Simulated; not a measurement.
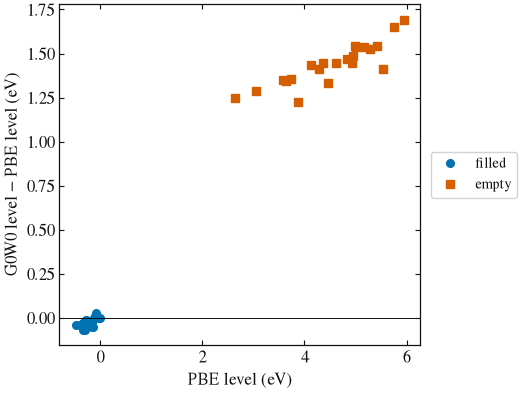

Change of each level from PBE to G0W0 against its PBE energy, both sets counted from their own valence top.

System: BaSrO2 (ordered alloy on rocksalt lattice), space group R-3m (No. 166), 4 atoms in the primitive cell, relaxed with r2SCAN; a = 3.776 Å, c = 18.620 Å (hexagonal axes). Starting point: PBE, built-in PAW set, no spin polarisation, no spin-orbit coupling, 4×4×4 k mesh, 420 eV cutoff, fixed occupations. Many-body step: G0W0 with empty bands 228, screening cutoff 120 eV and frequency treatment contour deformation.

Question: By how much does the gap open?

Answer: Over the k points that were corrected, the smallest gap goes from 2.64 eV in PBE (direct at F) to 3.89 eV in G0W0 (direct at F), a change of +1.25 eV (+47 %).

Question: What are the quasiparticle weights at the band edges?

Answer: The quasiparticle weight (renormalisation factor) lies between 0.73 and 0.83 for the top filled and first empty levels.

Question: Is the correction a rigid shift of the empty levels?

Answer: Counted from the valence top, the lowest empty level moves by +1.25 eV at F, +1.22 eV at Γ and +1.35 eV at L; over the 11 points that were corrected the shifts run from +1.22 to +1.47 eV: a spread of 0.25 eV on a mean of 1.35 eV, so one scissor shift describes this level only roughly. Only two empty levels a point were corrected, so a higher one could drop under them.

```
k point  PBE direct gap (eV)  G0W0 direct gap (eV)
      F                 2.64                  3.89
      Γ                 3.94                  5.14
      L                 3.99                  5.37
```

The k mesh is coarse (spacing up to 0.49 Å⁻¹), so the values aren't converged. The cell was built by a generator and needn't be a form met in nature. Bands, cutoffs and mesh are finite, so these values aren't at the basis limit.

The run behind this (4 atoms in its input) took 2.7 min of wall time on 2 threads of Arm Neoverse V1, with a peak memory of 0.57 GiB. Command: `dft run input.yaml --threads 2 --pin off --max-ram 2211MiB --backend cpu --events-out ev --progress --plain --runs-dir out`. The host was shared, and the program was a development build.
